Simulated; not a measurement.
# TiPbO3: single-point calculation

System: TiPbO3 (5 atoms in the cell).
Method: DFT r2SCAN, scalar-relativistic, plane waves, PAW, no spin polarisation.

It belongs to a series of runs on one base structure; here: bands on a fine mesh, Fermi surface. Figures and captions count atoms from 1; the log counts them from 0 in places.

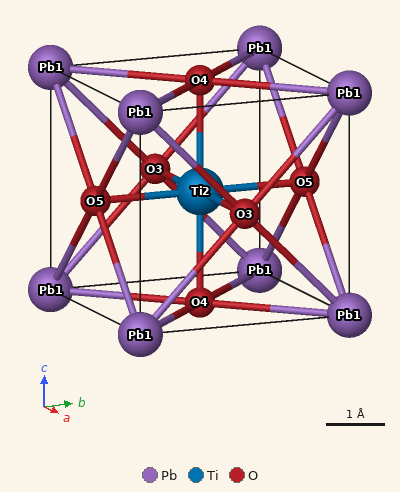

Figure 1. The structure as given in the input (ball-and-stick view of the cell of the calculation, seen slightly off an axis; atoms are numbered from 1 in the order of the input).

Key numbers:

```tsv
quantity	value
outcome	converged
space group (tolerance 0.01 Å)	Pm-3m (221)
electrons treated	44
free energy	−16135.7410 eV
Fermi energy	11.185 eV
gap on the k-point mesh	1.95 eV
pressure	−4.49 GPa
largest force (length of the vector)	under 0.001 eV/Å
hardware	8 threads of AMD EPYC (Zen 3), 189 GiB of memory available, shared host
wall time	6 s (CPU time 34 s)
peak memory	0.63 GiB
```

Remarks:

Spin–orbit coupling is left out, which matters for Pb.

The input:
```yaml
crystal:
  lattice:
    - [3.9674017265, 0.0, 0.0]
    - [0.0, 3.9674017265, 0.0]
    - [0.0, 0.0, 3.9674017265]
  atoms:
    - { symbol: Pb, position: [0.0, 0.0, 0.0] }
    - { symbol: Ti, position: [0.5, 0.5, 0.5] }
    - { symbol: O, position: [0.0, 0.5, 0.5] }
    - { symbol: O, position: [0.5, 0.5, 0.0] }
    - { symbol: O, position: [0.5, 0.0, 0.5] }
basis:
  ecutwfc: 500
  ecutrho_ratio: 4
kpoints:
  mp_grid: { grid: [8, 8, 8] }
hamiltonian:
  xc: r2scan
scf:
  occupations: { method: gaussian, width: 0.05 }
output:
  forces: true
  stress: true
  eigenvalues: true
  eigenstates:
    nscf_kmesh: { grid: [12, 12, 12] }
    de_dk: true
    e_range: [-2.5, 4.446063209141]
  write_density: true
  write_potential: true
  elf: true
  volumetric_format: npy
```

Launch command:
```bash
dft run input.yaml --threads 8 --pin off --max-ram 15360MiB --backend cpu --events-out ev --progress --plain --runs-dir out
```

What the program printed:
```
Engine: dft, x86_64-unknown-linux-gnu
Pseudopotentials: kind: paw
Pseudopotential: Pb, paw, valence charge 14, recommended cutoff 500 eV (meta_gga), Pb.paw
Pseudopotential: Ti, paw, valence charge 12, recommended cutoff 500 eV (meta_gga), Ti.paw
Pseudopotential: O, paw, valence charge 6, recommended cutoff 500 eV (meta_gga), O.paw
Functional definition: r2SCAN
  parameter k0 = 0.174
  parameter k1 = 0.065
  parameter a1 = 4.9479
  exchange = r2scan_x(k0 = k0, k1 = k1, a1 = a1)
  correlation = r2scan_c
Crystal: 5 atoms, lattice volume = 62.448 Å³
Basis set: ecut = 500 eV, 1575 PW (Γ), exchange–correlation on 120×120×120 points (64 copies of the dense FFT grid, shifted against one another)
Bands: 27, of which v1, the nominal top of the filled ones, is band 22 counted from 1 (21 counted from 0)
Symmetry: 48 space group operations
Space group: Pm-3m (ITA 221), of the structure as read, at distance tolerance 4.0e-5 Å
k-points: 35 of 512
Non-local potential: Pb, projectors of the file, l = 0: 2, l = 1: 2, l = 2: 2, l = 3: 2
Non-local potential: Ti, projectors of the file, l = 0: 3, l = 1: 2, l = 2: 3, l = 3: 1
Non-local potential: O, projectors of the file, l = 0: 2, l = 1: 2, l = 2: 1
PAW form: soft (Blöchl's): semilocal exchange-correlation on the pseudo side does not see the compensation charge
PAW frozen core: Pb, regenerated for the run's functional (the file was generated under x = pbe(κ = 0.804, μ = 0.2195149727645171), c = pbe(β = 0.06672455060314922))
PAW frozen core: Ti, regenerated for the run's functional (the file was generated under x = pbe(κ = 0.804, μ = 0.2195149727645171), c = pbe(β = 0.06672455060314922))
PAW frozen core: O, regenerated for the run's functional (the file was generated under x = pbe(κ = 0.804, μ = 0.2195149727645171), c = pbe(β = 0.06672455060314922))
PAW one-centre angular grid: Pb, 590 points (default); XC on 160 Gauss nodes
PAW one-centre angular grid: Ti, 590 points (default); XC on 160 Gauss nodes
PAW one-centre angular grid: O, 302 points (default); XC on 160 Gauss nodes
Initial density: superposition of atomic densities (neutral atoms: chi_scale 0, normalization atom), corrected by the library's trained network
Initial wavefunctions: pseudopotential atomic-orbital guess
Functional: x = r2scan, c = r2scan; τ floored in thin density (d = 2e-4 eV/Å³)
SCF iter   1: F=—  HF=-16135.714609 eV  |F-HF|=—  |Δ(HF+E_count)|=         —  Δρ=2.15e-2  dr2=3.48e-1  dr2_τ=2.20e-1  ethr=1.77e-3  ⟨swp⟩=6.4  Hψ=4519  notcnv=0
preconditioner: auto → Resta (q_TF=auto, 2.574 Å⁻¹)  ε∞=5.4  [insulator: Δε(μ)=2.422 eV  Ē_g=13.469 eV  σ=0.050 eV  W_gap=1.00  n_scr=18 (ndim 8)  ℏωp=28.2 eV  f_vac=0.000  D(μ)=0.00/eV (n_scr^D=0)  ε∞_Penn≈5.4]
SCF iter   2: F=—  HF=-16135.745368 eV  |F-HF|=—  |Δ(HF+E_count)|=   3.08e-2  Δρ=1.02e-2  dr2=3.52e-2  dr2_τ=1.75e-2  ethr=7.91e-4  ⟨swp⟩=3.1  Hψ=2123  notcnv=0  defer=35
SCF iter   3: F=—  HF=-16135.741363 eV  |F-HF|=—  |Δ(HF+E_count)|=   4.01e-3  Δρ=3.61e-3  dr2=4.90e-3  dr2_τ=3.65e-4  ethr=8.00e-5  ⟨swp⟩=2.1  Hψ=1461  notcnv=0  defer=35
SCF iter   4: F=—  HF=-16135.741091 eV  |F-HF|=—  |Δ(HF+E_count)|=   2.72e-4  Δρ=1.35e-3  dr2=6.85e-4  dr2_τ=1.27e-4  ethr=1.11e-5  ⟨swp⟩=2.3  Hψ=1429  notcnv=0  defer=35
SCF iter   5: F=—  HF=-16135.741033 eV  |F-HF|=—  |Δ(HF+E_count)|=   5.79e-5  Δρ=2.08e-4  dr2=2.24e-5  dr2_τ=2.21e-6  ethr=1.56e-6  ⟨swp⟩=2.2  Hψ=1304  notcnv=0  defer=35
SCF iter   6: F=—  HF=-16135.741047 eV  |F-HF|=—  |Δ(HF+E_count)|=   1.42e-5  Δρ=5.88e-5  dr2=2.24e-6  dr2_τ=1.52e-7  ethr=5.10e-8  ⟨swp⟩=2.5  Hψ=1507  notcnv=0  defer=35
SCF iter   7: F=—  HF=-16135.741040 eV  |F-HF|=—  |Δ(HF+E_count)|=   6.99e-6  Δρ=1.68e-5  dr2=1.87e-7  dr2_τ=1.08e-8  ethr=5.09e-9  ⟨swp⟩=2.7  Hψ=1696  notcnv=0  defer=34
SCF iter   8: F=—  HF=-16135.741040 eV  |F-HF|=—  |Δ(HF+E_count)|=   1.15e-9  Δρ=7.32e-6  dr2=3.74e-8  dr2_τ=1.33e-9  ethr=4.26e-10  ⟨swp⟩=1.9  Hψ=956  notcnv=0  defer=34
SCF iter   9: F=—  HF=-16135.741040 eV  |F-HF|=—  |Δ(HF+E_count)|=   5.12e-9  Δρ=3.48e-7  dr2=5.35e-11  dr2_τ=7.81e-12  ethr=8.51e-11  ⟨swp⟩=2.0  Hψ=1187  notcnv=0  defer=34
SCF iter  10: F=-16135.741040 eV  HF=-16135.741040 eV  |F-HF|=9.09e-12  |Δ(HF+E_count)|=  8.37e-11  Δρ=7.35e-8  dr2=3.50e-12  dr2_τ=2.30e-13  ethr=1.00e-12  ⟨swp⟩=11.1  Hψ=4945  notcnv=0
SCF 1 converged in 10 iterations: F = -16135.741040 eV  dr2 = 3.50e-12
  greatest PAW one-centre occupation: 1.000 electrons in one spin orbital (limit 2), on the Ti atom at site 1 (counted from 0), in its partial waves of l = 0
```

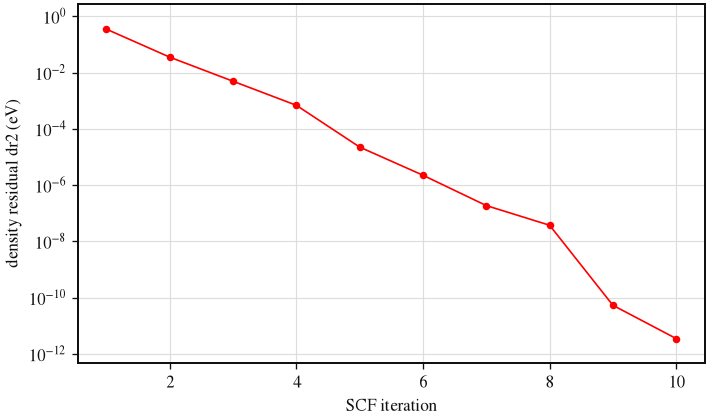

Figure 2. Convergence of the self-consistent field: density residual dr2 against the SCF iteration. The residual falls at every step.

```
NSCF: frozen V_eff on 84 k-points
SCF converged after 10 iterations
Free energy (F): -16135.741040 eV
Harris-Foulkes:  -16135.741040 eV  (|F-HF|=9.09e-12)
Internal energy: -16135.741040 eV  (E = F + TS)
E sigma→0 (E₀):  -16135.741040 eV
Fermi energy:    11.185081 eV
--- Per-component energies (eV) ---
  E_band       = -204.865799
  E_kinetic    = 1085.271290
  E_local      = -2588.751616  (includes V_loc(G=0)·N_el)
  E_nonlocal   = 494.119343
  E_hartree    = 991.796821
  E_xc         = -524.993857
  E_vxc        = -599.017710  (∫ρ·V_xc dr)
  E_paw        = -11961.738974  (= ΣΔE_a)
  E_vpaw       = -619.947588  (= ΣTr[D̂ρ^β])
  E_aug_tail   = 0.003215  (compensation charges beyond the density's cutoff)
  E_vtau       = 39.863625  (kinetic-family band-sum trace: ∫τ·v_τ [+ j·A + Jᵃ·Aᵃ] dr)
  E_ewald      = -3632.063484
  E_core_change = 0.616223  (= ΣΔE_core)
  E_smearing   = -0.000000  (= −TS)
  E_closure    = 0.000000  (closes the sum)
  Σ components = -16135.741040   (vs F -16135.741040, Δ=0.00e0)
--- Forces (eV/Å), atoms counted from 1 ---
  atom   1  Pb    -0.00000000     0.00000000     0.00000000
  atom   2  Ti     0.00000000    -0.00000000     0.00000000
  atom   3  O      0.00000000     0.00000000    -0.00000000
  atom   4  O      0.00000000    -0.00000000    -0.00000000
  atom   5  O      0.00000000    -0.00000000     0.00000000
  max |Σ_I F_I| component: 8.66e-29 eV/Å
--- Stress (GPa, compression-positive) ---
       -4.485256       0.000000       0.000000
        0.000000      -4.485256       0.000000
        0.000000       0.000000      -4.485256
  P = ⅓ Tr σ = -4.4853 GPa (-44.853 kbar)
--- Band table (eV; the first three rows and the last of 35) ---
  k-point 0: bands = ["-49.0303", "-24.1768", "-24.1768", "-24.1768", "-8.6753", "-7.6175", "-7.6175", "-5.9215", "-5.9215", "-5.9215", "-5.8373", "-5.8373", "4.3120", "6.3304", "6.3304", "6.3304", "8.6992", "8.6992", "8.6992", "9.1823", "9.1823", "9.1823", "12.1587", "12.1587", "12.1587", "14.1727", "14.1727"]
  k-point 1: bands = ["-49.0301", "-24.1860", "-24.1765", "-24.1765", "-8.6072", "-7.5974", "-7.5910", "-5.9274", "-5.9274", "-5.9211", "-5.8613", "-5.8328", "4.0027", "6.3935", "6.3935", "6.5396", "8.5571", "8.5571", "8.6653", "8.9228", "9.1269", "9.1269", "12.1596", "12.4353", "12.4353", "14.1731", "14.6321"]
  k-point 2: bands = ["-49.0298", "-24.2080", "-24.1757", "-24.1757", "-8.4389", "-7.5463", "-7.5255", "-5.9416", "-5.9416", "-5.9217", "-5.9200", "-5.8223", "3.4884", "6.3928", "6.5720", "6.5720", "8.1469", "8.1469", "8.5856", "9.0062", "9.1264", "9.1264", "12.1620", "13.0228", "13.0228", "14.1742", "15.3487"]
  k-point 34: bands = ["-49.0272", "-24.2336", "-24.2336", "-24.2336", "-7.4467", "-7.4467", "-7.4467", "-5.8842", "-5.8842", "-5.6307", "-5.6307", "-5.6307", "4.5824", "4.8679", "4.8679", "4.8679", "5.2406", "5.7247", "5.7247", "9.8274", "9.8274", "9.8274", "14.1109", "14.1109", "14.1109", "17.3865", "17.3865"]
--- Fermi surface from the table of eigenstates not read: on its mesh, or on one of the eight of every second point, the electrons fill whole bands (an insulator's do; a metal wants a denser output.eigenstates.nscf_kmesh) ---
```

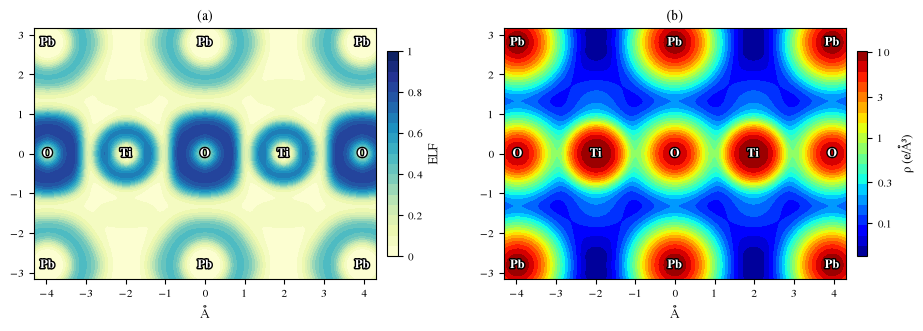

Figure 3. (a) ELF; (b) valence pseudo-density on the (110) plane of the conventional cell. Ti–O (1.98 Å): the density is about 0.65 e/Å³ at the midpoint; the ELF is about 0.20 at the midpoint. Away from the nuclei the density in this plane falls to 0.04 e/Å³ at its lowest. The strong features right at Ti lie inside the PAW spheres (semicore, d or f shells) and say nothing about bonding. In a PAW calculation such maps are meaningful between the atoms, not at the nuclei.

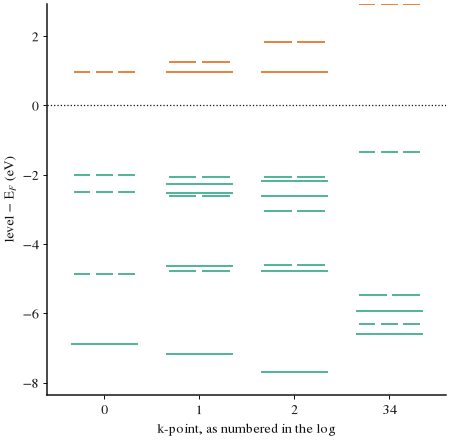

Figure 4. Kohn–Sham levels near the Fermi level (dotted) at the few k-points that the log prints; levels within 0.02 eV of each other stand side by side. Among these points the highest filled and lowest empty levels are 2.33 eV apart; the gap on the full mesh, 1.95 eV, has an edge at a point that isn't printed.
